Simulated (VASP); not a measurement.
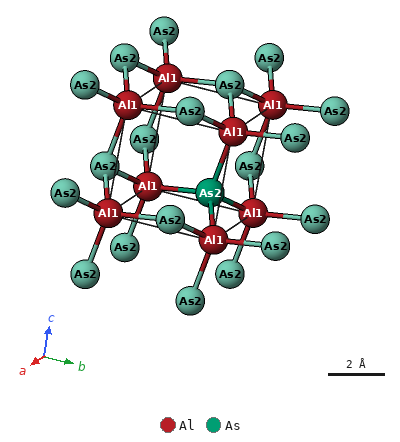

**Figure 1.** The structure as given in the input (ball-and-stick view of the reduced cell, seen slightly off an axis; neighbours outside the cell are drawn fainter; atoms are numbered from 1 in the order of the input).

Single-point calculation, with input and output: AlAs

- system: AlAs (P1, 2 atoms in the cell)
- method: DFT, PBE, plane waves, PAW (VASP 6.6.1)

The structure was built on a prototype by a generator. It belongs to a series of runs on one base structure; here: strained and displaced.

OSZICAR
```
N       E                     dE             d eps       ncg     rms          rms(c)
DAV:   1     0.136945758488E+02    0.13695E+02   -0.29144E+03  2464   0.541E+02
DAV:   2    -0.860265901674E+01   -0.22297E+02   -0.21351E+02  3139   0.868E+01
DAV:   3    -0.954732078051E+01   -0.94466E+00   -0.94306E+00  3112   0.179E+01
DAV:   4    -0.955452218783E+01   -0.72014E-02   -0.72009E-02  2824   0.188E+00
DAV:   5    -0.955466070089E+01   -0.13851E-03   -0.13851E-03  3086   0.255E-01    0.323E+00
DAV:   6    -0.935783314819E+01    0.19683E+00   -0.34653E-01  2686   0.213E+00    0.187E+00
DAV:   7    -0.932325031643E+01    0.34583E-01   -0.17457E-01  2889   0.164E+00    0.684E-01
DAV:   8    -0.932387331451E+01   -0.62300E-03   -0.11799E-02  2764   0.511E-01    0.110E-01
DAV:   9    -0.932398500879E+01   -0.11169E-03   -0.44738E-04  3064   0.121E-01    0.611E-02
DAV:  10    -0.932411792050E+01   -0.13291E-03   -0.17477E-04  2715   0.710E-02    0.708E-03
DAV:  11    -0.932412303810E+01   -0.51176E-05   -0.18975E-05  3029   0.199E-02    0.614E-03
DAV:  12    -0.932412310593E+01   -0.67832E-07   -0.23226E-06  2823   0.755E-03    0.194E-03
DAV:  13    -0.932412326504E+01   -0.15911E-06   -0.15385E-07  2692   0.207E-03    0.128E-03
DAV:  14    -0.932412327561E+01   -0.10574E-07   -0.16679E-08  1677   0.797E-04
   1 F= -.93241233E+01 E0= -.93241233E+01  d E =-.697230E-11
```

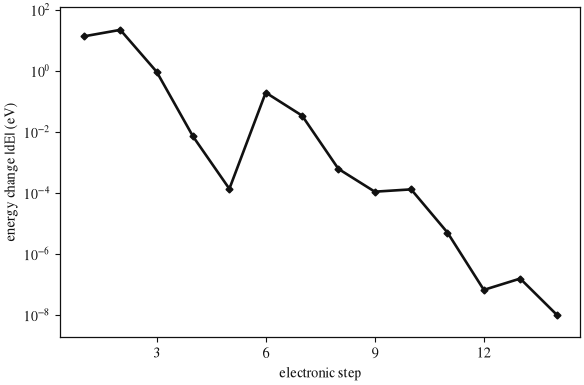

**Figure 2.** Convergence of the self-consistent field: energy change |dE| against the electronic step. It takes 14 electronic steps. The density is held fixed in the first few steps, and dE rises again when its update begins.

Parts of OUTCAR
```
k-points           NKPTS =    112   k-points in BZ     NKDIM =    112   number of bands    NBANDS=     11

   NELECT =       8.0000    total number of electrons

   dimension x,y,z NGX =    30 NGY =   30 NGZ =   30
   dimension x,y,z NGXF=    60 NGYF=   60 NGZF=   60

  energy-cutoff  :      520.00
  volume of cell :       45.56
      direct lattice vectors                 reciprocal lattice vectors
    -0.014200000  2.746500000  2.792900000    -0.174019820  0.181033692  0.179139920
     2.859700000 -0.069500000  2.848200000     0.173902812 -0.174252744  0.172241964
     2.843000000  2.785100000 -0.052800000     0.175947607  0.176180532 -0.172358973

 k-points in reciprocal lattice and weights: KPOINTS created by Atomic Simulation Env
   0.00000000  0.00000000  0.00000000       0.005
   0.16666667  0.00000000  0.00000000       0.009
   0.33333333  0.00000000 -0.00000000       0.009
   0.50000000 -0.00000000  0.00000000       0.005
   0.00000000  0.16666667 -0.00000000       0.009
   0.16666667  0.16666667 -0.00000000       0.009
   0.33333333  0.16666667  0.00000000       0.009
   0.50000000  0.16666667  0.00000000       0.009
  -0.33333333  0.16666667 -0.00000000       0.009
  -0.16666667  0.16666667  0.00000000       0.009
   0.00000000  0.33333333 -0.00000000       0.009
   0.16666667  0.33333333 -0.00000000       0.009
   0.33333333  0.33333333 -0.00000000       0.009
   0.50000000  0.33333333 -0.00000000       0.009
  -0.33333333  0.33333333 -0.00000000       0.009
  -0.16666667  0.33333333  0.00000000       0.009
  -0.00000000  0.50000000 -0.00000000       0.005
   0.16666667  0.50000000 -0.00000000       0.009
   0.33333333  0.50000000 -0.00000000       0.009
   0.50000000  0.50000000 -0.00000000       0.005
  -0.00000000  0.00000000  0.16666667       0.009
   0.16666667  0.00000000  0.16666667       0.009
   0.33333333  0.00000000  0.16666667       0.009
   0.50000000  0.00000000  0.16666667       0.009
  -0.33333333  0.00000000  0.16666667       0.009
  -0.16666667  0.00000000  0.16666667       0.009
   0.00000000  0.16666667  0.16666667       0.009
   0.16666667  0.16666667  0.16666667       0.009
   0.33333333  0.16666667  0.16666667       0.009
   0.50000000  0.16666667  0.16666667       0.009
  -0.33333333  0.16666667  0.16666667       0.009
  -0.16666667  0.16666667  0.16666667       0.009
   0.00000000  0.33333333  0.16666667       0.009
   0.16666667  0.33333333  0.16666667       0.009
   0.33333333  0.33333333  0.16666667       0.009
   0.50000000  0.33333333  0.16666667       0.009
  -0.33333333  0.33333333  0.16666667       0.009
  -0.16666667  0.33333333  0.16666667       0.009
   0.00000000  0.50000000  0.16666667       0.009
   0.16666667  0.50000000  0.16666667       0.009
   0.33333333  0.50000000  0.16666667       0.009
   0.50000000  0.50000000  0.16666667       0.009
  -0.33333333  0.50000000  0.16666667       0.009
  -0.16666667  0.50000000  0.16666667       0.009
  -0.00000000 -0.33333333  0.16666667       0.009
   0.16666667 -0.33333333  0.16666667       0.009
   0.33333333 -0.33333333  0.16666667       0.009
   0.50000000 -0.33333333  0.16666667       0.009
  -0.33333333 -0.33333333  0.16666667       0.009
  -0.16666667 -0.33333333  0.16666667       0.009
   0.00000000 -0.16666667  0.16666667       0.009
   0.16666667 -0.16666667  0.16666667       0.009
   0.33333333 -0.16666667  0.16666667       0.009
   0.50000000 -0.16666667  0.16666667       0.009
  -0.33333333 -0.16666667  0.16666667       0.009
  -0.16666667 -0.16666667  0.16666667       0.009
  -0.00000000  0.00000000  0.33333333       0.009
   0.16666667  0.00000000  0.33333333       0.009
   0.33333333  0.00000000  0.33333333       0.009
   0.50000000  0.00000000  0.33333333       0.009
  -0.33333333  0.00000000  0.33333333       0.009
  -0.16666667  0.00000000  0.33333333       0.009
  -0.00000000  0.16666667  0.33333333       0.009
   0.16666667  0.16666667  0.33333333       0.009
   0.33333333  0.16666667  0.33333333       0.009
   0.50000000  0.16666667  0.33333333       0.009
  -0.33333333  0.16666667  0.33333333       0.009
  -0.16666667  0.16666667  0.33333333       0.009
  -0.00000000  0.33333333  0.33333333       0.009
   0.16666667  0.33333333  0.33333333       0.009
   0.33333333  0.33333333  0.33333333       0.009
   0.50000000  0.33333333  0.33333333       0.009
  -0.33333333  0.33333333  0.33333333       0.009
  -0.16666667  0.33333333  0.33333333       0.009
   0.00000000  0.50000000  0.33333333       0.009
   0.16666667  0.50000000  0.33333333       0.009
   0.33333333  0.50000000  0.33333333       0.009
   0.50000000  0.50000000  0.33333333       0.009
  -0.33333333  0.50000000  0.33333333       0.009
  -0.16666667  0.50000000  0.33333333       0.009
  -0.00000000 -0.33333333  0.33333333       0.009
   0.16666667 -0.33333333  0.33333333       0.009
   0.33333333 -0.33333333  0.33333333       0.009
   0.50000000 -0.33333333  0.33333333       0.009
  -0.33333333 -0.33333333  0.33333333       0.009
  -0.16666667 -0.33333333  0.33333333       0.009
  -0.00000000 -0.16666667  0.33333333       0.009
   0.16666667 -0.16666667  0.33333333       0.009
   0.33333333 -0.16666667  0.33333333       0.009
   0.50000000 -0.16666667  0.33333333       0.009
  -0.33333333 -0.16666667  0.33333333       0.009
  -0.16666667 -0.16666667  0.33333333       0.009
  -0.00000000  0.00000000  0.50000000       0.005
   0.16666667  0.00000000  0.50000000       0.009
   0.33333333 -0.00000000  0.50000000       0.009
   0.50000000  0.00000000  0.50000000       0.005
  -0.00000000  0.16666667  0.50000000       0.009
   0.16666667  0.16666667  0.50000000       0.009
   0.33333333  0.16666667  0.50000000       0.009
   0.50000000  0.16666667  0.50000000       0.009
  -0.33333333  0.16666667  0.50000000       0.009
  -0.16666667  0.16666667  0.50000000       0.009
  -0.00000000  0.33333333  0.50000000       0.009
   0.16666667  0.33333333  0.50000000       0.009
   0.33333333  0.33333333  0.50000000       0.009
   0.50000000  0.33333333  0.50000000       0.009
  -0.33333333  0.33333333  0.50000000       0.009
  -0.16666667  0.33333333  0.50000000       0.009
  -0.00000000  0.50000000  0.50000000       0.005
   0.16666667  0.50000000  0.50000000       0.009
   0.33333333  0.50000000  0.50000000       0.009
   0.50000000  0.50000000  0.50000000       0.005

 E-fermi :   4.4760

 k-point     1 :       0.0000    0.0000    0.0000
  band No.  band energies     occupation
      1      -7.9873      2.00000
      2       3.5607      2.00000
      3       3.9271      2.00000
      4       4.0731      2.00000
      5       5.8209      0.00000
      6       7.8787      0.00000
      7       8.2374      0.00000
      8       8.3636      0.00000
      9      12.6834      0.00000
     10      12.7068      0.00000
     11      13.0413      0.00000

 k-point     2 :       0.1667    0.0000    0.0000
  band No.  band energies     occupation
      1      -7.7145      2.00000
      2       1.8579      2.00000
      3       3.4075      2.00000
      4       3.6563      2.00000
      5       6.5239      0.00000
      6       8.3264      0.00000
      7       8.6654      0.00000
      8       9.2415      0.00000
      9      11.9880      0.00000
     10      12.1467      0.00000
     11      13.5713      0.00000

 k-point     3 :       0.3333    0.0000   -0.0000
  band No.  band energies     occupation
      1      -7.0236      2.00000
      2      -0.5425      2.00000
      3       3.0219      2.00000
      4       3.2279      2.00000
      5       6.0676      0.00000
      6       8.3735      0.00000
      7       8.9088      0.00000
      8      11.3079      0.00000
      9      12.6460      0.00000
     10      12.9171      0.00000
     11      13.4960      0.00000

 k-point     4 :       0.5000   -0.0000    0.0000
  band No.  band energies     occupation
      1      -6.5413      2.00000
      2      -1.6324      2.00000
      3       2.8655      2.00000
      4       3.0609      2.00000
      5       5.8331      0.00000
      6       8.1652      0.00000
      7       8.7376      0.00000
      8      11.5016      0.00000
      9      14.8290      0.00000
     10      15.1550      0.00000
     11      15.6206      0.00000

 k-point     5 :       0.0000    0.1667   -0.0000
  band No.  band energies     occupation
      1      -7.7374      2.00000
      2       1.7508      2.00000
      3       3.3796      2.00000
      4       3.8390      2.00000
      5       6.7213      0.00000
      6       8.5471      0.00000
      7       8.6945      0.00000
      8       8.9183      0.00000
      9      12.0359      0.00000
     10      12.3939      0.00000
     11      13.5985      0.00000

 [... the levels of 106 k-points are left out ...]

 k-point   112 :       0.5000    0.5000    0.5000
  band No.  band energies     occupation
      1      -6.4984      2.00000
      2      -1.6506      2.00000
      3       2.7159      2.00000
      4       3.1414      2.00000
      5       5.7686      0.00000
      6       8.2357      0.00000
      7       8.5901      0.00000
      8      11.4512      0.00000
      9      14.8598      0.00000
     10      15.2364      0.00000
     11      15.6202      0.00000

  Total        0.6125015      0.9268073      0.6808385      0.6436579      0.4660771     -0.3665669
  in kB       21.5380361     32.5903039     23.9410426     22.6336213     16.3891614    -12.8899805
  external PRESSURE =      26.0231275 kB  Pullay stress =       0.0000000 kB

 POSITION                                       TOTAL-FORCE (eV/Angst)
 -----------------------------------------------------------------------------------
      2.84024      5.47887      2.75706         0.134334      0.434301     -0.584060
      1.47246      1.35921      1.36136        -0.134334     -0.434301      0.584060
 -----------------------------------------------------------------------------------
    total drift:                                0.000081     -0.000040     -0.000007

  FREE ENERGIE OF THE ION-ELECTRON SYSTEM (eV)
  ---------------------------------------------------
  free  energy   TOTEN  =        -9.3241232756 eV

  energy  without entropy=       -9.3241232756  energy(sigma->0) =       -9.32412328
```

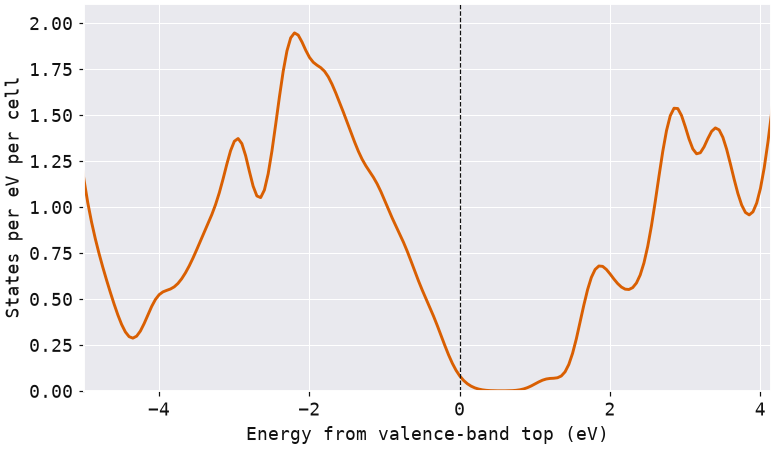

**Figure 3.** Density of states (the curve is built from the levels of the k mesh with Gaussians 0.4 eV wide, which also blur the band edges), with energies from the valence-band top. There is a gap of 1.15 eV on the k-point mesh. Small ripples come from the finite k-point mesh.

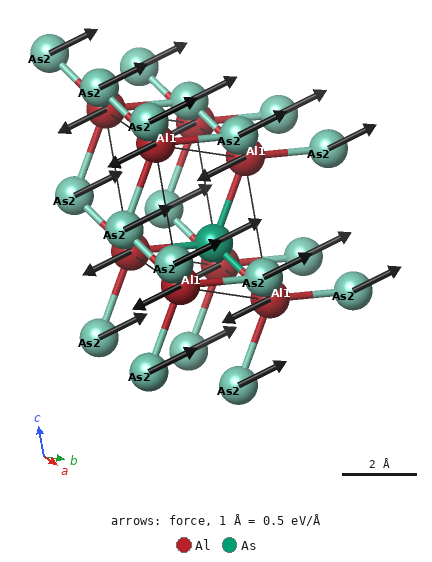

**Figure 4.** Forces on the atoms as black arrows (ball-and-stick view of the reduced cell, seen slightly off an axis; neighbours outside the cell are drawn fainter; atoms are numbered from 1 in the order of the input). The largest act on Al1 (0.74 eV/Å); As2 (0.74 eV/Å). The geometry is not a stationary point of this energy.

This output came from the following input.

INCAR
```
ENCUT = 520.000000
SIGMA = 0.020000
EDIFF = 1.00e-07
GGA = PE
PREC = Accurate
IBRION = -1
ISIF = 2
ISMEAR = -1
NBANDS = 11
NELM = 120
NSW = 0
LASPH = .TRUE.
LCHARG = .FALSE.
LWAVE = .FALSE.
LREAL = .FALSE.
```

KPOINTS
```
KPOINTS created by Atomic Simulation Environment
0
Gamma
6 6 6
0 0 0
```

POSCAR
```
Al As
 1.0000000000000000
    -0.0142000000000000    2.7465000000000002    2.7928999999999999
     2.8597000000000001   -0.0695000000000000    2.8481999999999998
     2.8430000000000000    2.7850999999999999   -0.0528000000000000
 Al  As
   1   1
Cartesian
  2.8402438700000001  5.4788667800000006  2.7570585299999997
  1.4724550500000000  1.3592127900000002  1.3613551499999998
```

Command:
```bash
mpirun -np 1 vasp_std
```

Summary

| quantity | value |
| --- | --- |
| outcome | converged |
| space group (tolerance 0.01 Å) | P1 (1) |
| electrons treated | 8 |
| free energy | −9.3241 eV |
| Fermi energy | 4.476 eV |
| band gap | 1.15 eV |
| pressure | 2.60 GPa |
| largest force (length of the vector) | 0.740 eV/Å |
